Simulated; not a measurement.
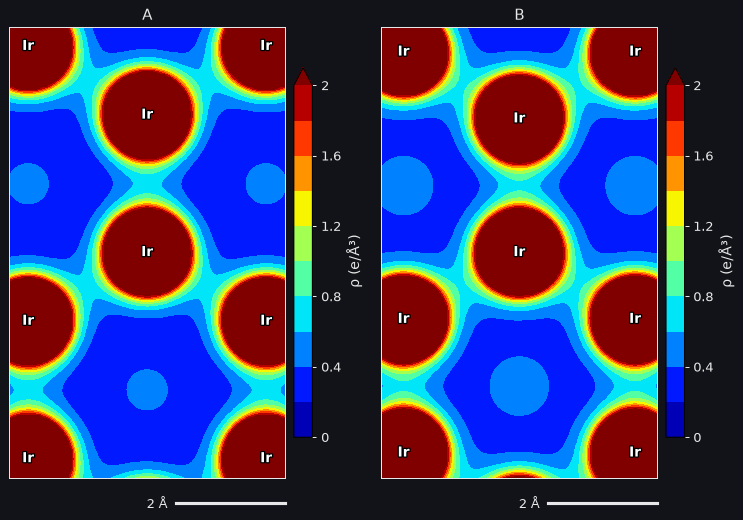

Ir. The valence pseudo-density of two cells that differ in size, on the (001) plane of each (indices in the axes of the calculation cell), at one length scale and on one colour scale; one has 13.5 and the other 14.7 Å³ an atom.

Computed with DFT, r2SCAN, plane waves (500 eV) with PAW, scalar-relativistic.

Core electrons are frozen (PAW), and the valence fields are smoothed inside the atomic spheres.

**Which is the denser cell? Describe the effect of the change.**

Panel B is the smaller cell, by 8 % in volume. From the larger cell to the smaller, the shortest Ir–Ir contact goes from 2.51 to 2.44 Å, and the density at its midpoint from 0.67 to 0.76 e/Å³; the pressure goes from 0.0 to 36 GPa.

Timing: of two timed runs behind this (r2SCAN equation of state), the shorter needed 22 s of wall time and the longer 25 s, on one thread of Intel Xeon Platinum 8259CL (Skylake/Cascade Lake). Shared hosts; development build.
